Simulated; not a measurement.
AlN: band-structure calculation

AlN (Fm-3m, 2 atoms in the cell), computed with DFT, PBE, PAW with the program's default frozen-core files, scalar-relativistic, no spin polarisation.

Its volume is 0.72 times that of the source entry. It belongs to a series of runs on one base structure; here: volume scaled by 0.72, PAW files. Figures and captions count atoms from 1; the log counts them from 0 in places.

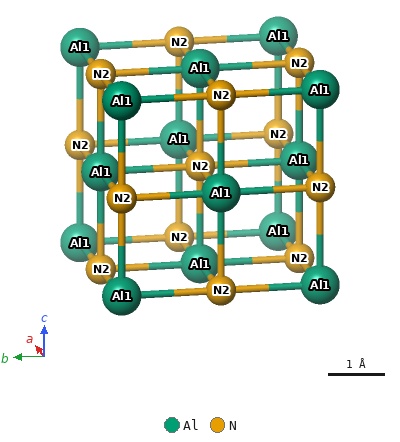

Fig. 1: The structure as given in the input (ball-and-stick view of the cell 4 times as large as that of the calculation, set on its symmetry axes, seen at an oblique angle; atoms are numbered from 1 in the order of the input).

Key numbers:

```tsv
quantity	value
outcome	converged
space group (tolerance 0.01 Å)	Fm-3m (225)
electrons treated	8
free energy	−922.1487 eV
Fermi energy	18.581 eV
gap on the k-point mesh	4.59 eV
pressure	156.70 GPa
largest force (length of the vector)	under 0.001 eV/Å
hardware	1 thread of Intel Xeon @ 2.90GHz (Ice Lake), 64 GiB of memory available, shared host
wall time	2 s
peak memory	0.31 GiB
```

Notes:

The cell is under a pressure of 157 GPa at this level, so it is not at its equilibrium volume.

Input file:
```yaml
crystal:
  lattice:
    - [0.0, 1.8241802122, 1.8241802122]
    - [1.8241802122, 0.0, 1.8241802122]
    - [1.8241802122, 1.8241802122, 0.0]
  atoms:
    - { symbol: Al, position: [0.0, 0.0, 0.0] }
    - { symbol: "N", position: [0.5, 0.5, 0.5] }
kpoints:
  mp_grid: { grid: [17, 17, 17] }
  band_path:
    path:
      - [0.0, 0.0, 0.0]
      - [0.5, 0.0, 0.5]
      - [0.625, 0.25, 0.625]
      - [0.375, 0.375, 0.75]
      - [0.0, 0.0, 0.0]
      - [0.5, 0.5, 0.5]
      - [0.5, 0.25, 0.75]
      - [0.5, 0.0, 0.5]
    npoints: 8
scf:
  occupations: { method: fermi_dirac, width: 0.05 }
hamiltonian:
  xc: pbe
  pseudopotentials: { kind: paw }
output:
  forces: true
  stress: true
  eigenvalues: true
  populations: true
  dos: { projected: true, de: 0.2, e_range: [-14, 8] }
  write_density: true
  write_potential: true
  elf: true
  volumetric_format: npy
```

Launched with:
```bash
dft run input.yaml --threads 1 --pin off --max-ram 2048MiB --backend cpu --events-out ev --progress --plain --runs-dir out
```

The program's output:
```
Engine: dft, x86_64-unknown-linux-gnu
Pseudopotentials: kind: paw
Pseudopotential: Al, paw, valence charge 3, recommended cutoff 420 eV (normal), Al.paw
Pseudopotential: N, paw, valence charge 5, recommended cutoff 420 eV (normal), N.paw
Functional definition: PBE
  parameter kappa = 0.804
  parameter beta = 0.06672455060314922
  exchange = pbe_x(kappa = kappa, mu = beta*pi^2/3)
  correlation = pbe_c(beta = beta)
Crystal: 2 atoms, lattice volume = 12.140 Å³
Basis set: ecut = 420 eV, 259 PW (Γ), exchange–correlation on 36×36×36 points (8 copies of the dense FFT grid, shifted against one another)
Bands: 8, of which v1, the nominal top of the filled ones, is band 4 counted from 1 (3 counted from 0)
Symmetry: 48 space group operations
Space group: Fm-3m (ITA 225), of the structure as read, at distance tolerance 2.3e-5 Å
k-points: 165 of 4913
Non-local potential: Al, projectors of the file, l = 0: 2, l = 1: 2, l = 2: 1
Non-local potential: N, projectors of the file, l = 0: 2, l = 1: 2, l = 2: 1
PAW form: soft (Blöchl's): semilocal exchange-correlation on the pseudo side does not see the compensation charge
PAW one-centre angular grid: Al, 110 points (default); XC on 64 Gauss nodes
PAW one-centre angular grid: N, 110 points (default); XC on 64 Gauss nodes
Initial density: superposition of atomic densities (neutral atoms: chi_scale 0, normalization atom), corrected by the library's trained network
Initial wavefunctions: pseudopotential atomic-orbital guess
Functional: x = pbe(κ = 0.804, μ = 0.2195149727645171), c = pbe(β = 0.06672455060314922)
SCF iter   1: F=—  HF=-922.164136 eV  |F-HF|=—  |Δ(HF+E_count)|=         —  Δρ=2.02e-2  dr2=4.27e-2  ethr=1.77e-3  ⟨swp⟩=5.3  Hψ=9647  notcnv=0
preconditioner: auto → none  [insulator: Δε(μ)=4.352 eV  Ē_g=20.914 eV  σ=0.050 eV  W_gap=1.00  n_scr=0 (ndim 8)  ℏωp=30.1 eV  f_vac=0.000  D(μ)=0.00/eV (n_scr^D=0)  ε∞_Penn≈3.1]
SCF iter   2: F=—  HF=-922.149040 eV  |F-HF|=—  |Δ(HF+E_count)|=   1.51e-2  Δρ=4.63e-3  dr2=8.82e-4  ethr=5.34e-4  ⟨swp⟩=2.6  Hψ=3549  notcnv=0
SCF iter   3: F=—  HF=-922.148734 eV  |F-HF|=—  |Δ(HF+E_count)|=   3.06e-4  Δρ=1.92e-3  dr2=1.59e-4  ethr=1.10e-5  ⟨swp⟩=2.4  Hψ=1943  notcnv=0
SCF iter   4: F=—  HF=-922.148694 eV  |F-HF|=—  |Δ(HF+E_count)|=   3.99e-5  Δρ=2.04e-4  dr2=1.71e-6  ethr=1.98e-6  ⟨swp⟩=2.0  Hψ=1977  notcnv=0
SCF iter   5: F=—  HF=-922.148688 eV  |F-HF|=—  |Δ(HF+E_count)|=   6.24e-6  Δρ=1.13e-5  dr2=5.04e-9  ethr=2.13e-8  ⟨swp⟩=2.0  Hψ=1934  notcnv=0
SCF iter   6: F=-922.148688 eV  HF=-922.148688 eV  |F-HF|=2.05e-11  |Δ(HF+E_count)|=   3.89e-9  Δρ=7.16e-7  dr2=1.34e-11  ethr=6.30e-11  ⟨swp⟩=5.3  Hψ=8164  notcnv=0
SCF 1 converged in 6 iterations: F = -922.148688 eV  dr2 = 1.34e-11
  greatest PAW one-centre occupation: 0.812 electrons in one spin orbital (limit 2), on the N atom at site 1 (counted from 0), in its partial waves of l = 0
NSCF: frozen V_eff on 57 k-points
SCF converged after 6 iterations
Free energy (F): -922.148688 eV
Harris-Foulkes:  -922.148688 eV  (|F-HF|=2.05e-11)
Internal energy: -922.148688 eV  (E = F + TS)
E sigma→0 (E₀):  -922.148688 eV
Fermi energy:    18.580693 eV
--- Per-component energies (eV) ---
  E_band       = 68.729628
  E_kinetic    = 181.331429
  E_local      = -138.756575  (includes V_loc(G=0)·N_el)
  E_nonlocal   = 58.025184
  E_hartree    = 55.008634
  E_xc         = -108.069318
  E_vxc        = -116.179503  (∫ρ·V_xc dr)
  E_paw        = -597.542045  (= ΣΔE_a)
  E_vpaw       = -25.708267  (= ΣTr[D̂ρ^β])
  E_aug_tail   = 0.000106  (compensation charges beyond the density's cutoff)
  E_ewald      = -372.146102
  E_smearing   = -0.000000  (= −TS)
  E_closure    = 0.000000  (closes the sum)
  Σ components = -922.148688   (vs F -922.148688, Δ=0.00e0)
--- Forces (eV/Å), atoms counted from 1 ---
  atom   1  Al    -0.00000000     0.00000000    -0.00000000
  atom   2  N      0.00000000    -0.00000000     0.00000000
  max |Σ_I F_I| component: 7.03e-30 eV/Å
--- Stress (GPa, compression-positive) ---
      156.704333      -0.000000      -0.000000
        0.000000     156.704333      -0.000000
        0.000000       0.000000     156.704333
  P = ⅓ Tr σ = 156.7043 GPa (1567.043 kbar)
--- Band table (eV; the first three rows and the last of 165) ---
  k-point 0: bands = ["-4.3765", "16.2794", "16.2794", "16.2794", "27.0909", "29.3052", "29.3052", "29.3052"]
  k-point 1: bands = ["-4.2830", "15.8749", "16.2034", "16.2034", "27.2632", "28.9093", "29.4748", "29.4748"]
  k-point 2: bands = ["-4.0046", "14.7855", "15.9943", "15.9943", "27.2133", "28.7156", "29.9261", "29.9261"]
  k-point 164: bands = ["1.8770", "8.4374", "8.9661", "11.5568", "27.9267", "28.0345", "29.3200", "32.9149"]
--- Löwdin populations: 2 sites ---
  site symbol       q [e]
     0     Al      1.7663
     1      N      6.1402
  spilling = 0.011684 (of n_electrons = 8.000000)
```

File rho_z.tsv:
```
# z_ang	rho[e/angstrom^3]
# format = dft-planar-average/11
# lattice	0.000000000	1.824180212	1.824180212
# lattice	1.824180212	0.000000000	1.824180212
# lattice	1.824180212	1.824180212	0.000000000
# sites	2
# site	13	0.000000000	0.000000000	0.000000000
# site	7	1.824180212	1.824180212	1.824180212
0.000000	2.820015e-1
0.143321	2.986130e-1
0.286642	3.491873e-1
0.429963	4.345487e-1
0.573285	5.543611e-1
0.716606	7.026360e-1
0.859927	8.576437e-1
1.003248	9.855586e-1
1.146569	1.063112e0
1.289890	1.087896e0
1.433211	1.063112e0
1.576532	9.855586e-1
1.719854	8.576437e-1
1.863175	7.026360e-1
2.006496	5.543611e-1
2.149817	4.345487e-1
2.293138	3.491873e-1
2.436459	2.986130e-1
```

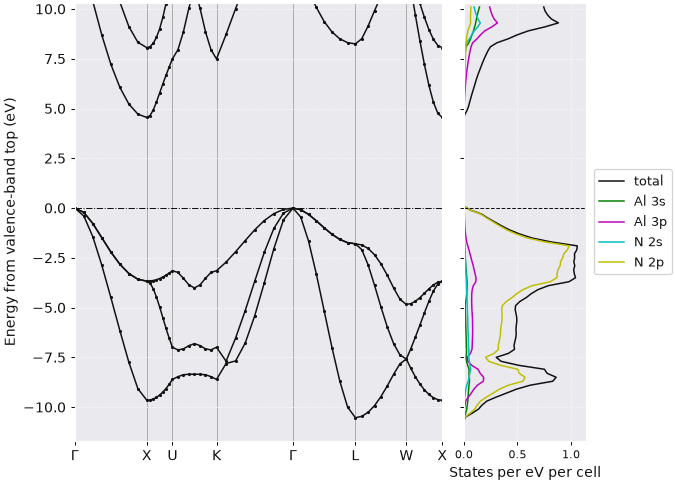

Fig. 2: Band structure along Γ–X–U–K–Γ–L–W–X and density of states (projected on Löwdin-orthogonalised atomic shells), with energies from the valence-band top. There is a gap of 4.55 eV on this path, indirect, from Γ to X.

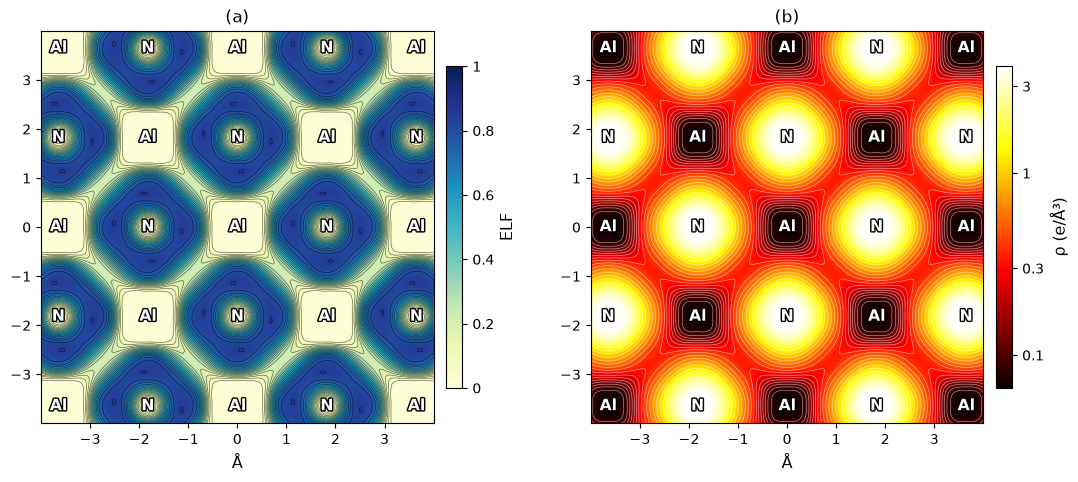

Fig. 3: (a) electron localisation function; (b) valence electron density on the (001) plane of the conventional cell. Atoms in the plane: Al and N. Al–N (1.82 Å): the density is about 0.74 e/Å³ at the midpoint; the ELF is about 0.80 at the midpoint. Away from the nuclei the density in this plane falls to 0.31 e/Å³ at its lowest. The fields are those of the smooth PAW valence density.
